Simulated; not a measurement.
```
Al O
1.0
     4.80503    0.00000    0.00000
    -2.40251    4.16128    0.00000
     0.00000    0.00000   13.11625
Al O
12 18
Cartesian
  0.0000 0.0000 1.9399
  2.4025 1.3871 6.3121
  0.0000 2.7742 10.6841
  0.0000 2.7742 0.2461
  0.0000 0.0000 4.6182
  2.4025 1.3871 8.9903
  0.0000 2.7742 4.1260
  0.0000 0.0000 8.4980
  2.4025 1.3871 12.8702
  2.4025 1.3871 2.4321
  0.0000 2.7742 6.8042
  0.0000 0.0000 11.1764
  3.3340 0.0000 3.2791
  0.9315 1.3871 7.6511
  -1.4710 2.7742 12.0233
  1.6670 0.1131 1.0930
  -0.7355 1.5002 5.4651
  1.6670 2.8873 9.8372
  0.7355 1.2740 3.2791
  3.1380 2.6611 7.6511
  0.7355 4.0481 12.0233
  -1.6670 2.8873 3.2791
  3.1380 0.1131 7.6511
  0.7355 1.5002 12.0233
  1.6670 2.6611 1.0930
  -0.7355 4.0481 5.4651
  -0.7355 1.2740 9.8372
  3.8735 1.3871 1.0930
  1.4710 2.7742 5.4651
  1.4711 0.0000 9.8372
```

Space group R-3c; a cell that goes back to a database of computed crystals (as listed there, or changed since), not necessarily the ambient phase; computed pressure about −12 GPa in this cell.

Method: DFT, LDA, plane-wave PAW, default files, scalar-relativistic.

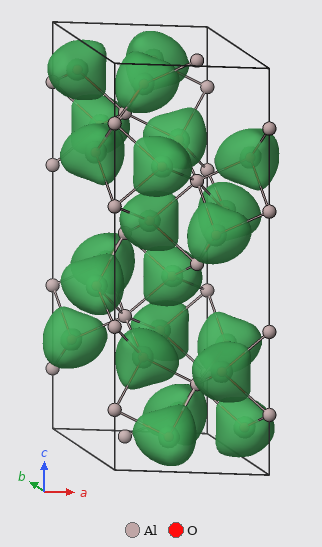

Al$_{2}$O$_{3}$. Isosurface of the ELF at 0.65 (green), seen slightly off an axis. Only the valence region is drawn (cores and ρ < 0.01 e/Å³ removed). Sticks mark near contacts.

In a PAW calculation such maps are meaningful between the atoms, not at the nuclei.

Question: Describe the localisation domains.

Answer: The ELF exceeds this value in 18 regions on O in which the atom's valence shell and bonds are merged, counted in one cell of 30 atoms. Any copies at cell faces, edges or corners count once.

Values along some short contacts:
Al–O (1.87 Å): the ELF peaks at about 0.85 in the valence shell of O, 0.7 Å from its nucleus, and is about 0.80 at the midpoint. Al–O (1.99 Å): the ELF peaks at about 0.85 in the valence shell of O, 0.7 Å from its nucleus, and is about 0.75 at the midpoint.

Question: Does the calculation give a band gap?

Answer: It is gapped, with a Kohn–Sham gap of 5.8 eV at the computed k-points (the band edges may lie off the mesh, which would make the gap smaller).

The run behind this (10 atoms in its input) took 5.6 s of wall time on 4 threads of Intel Xeon Platinum 8259CL (Skylake/Cascade Lake), with a peak memory of 0.52 GiB. Command: `dft run input.yaml --threads 4 --pin off --max-ram 10240MiB --backend cpu --events-out ev --progress --plain --runs-dir out`. The host was shared, and the program was a development build.
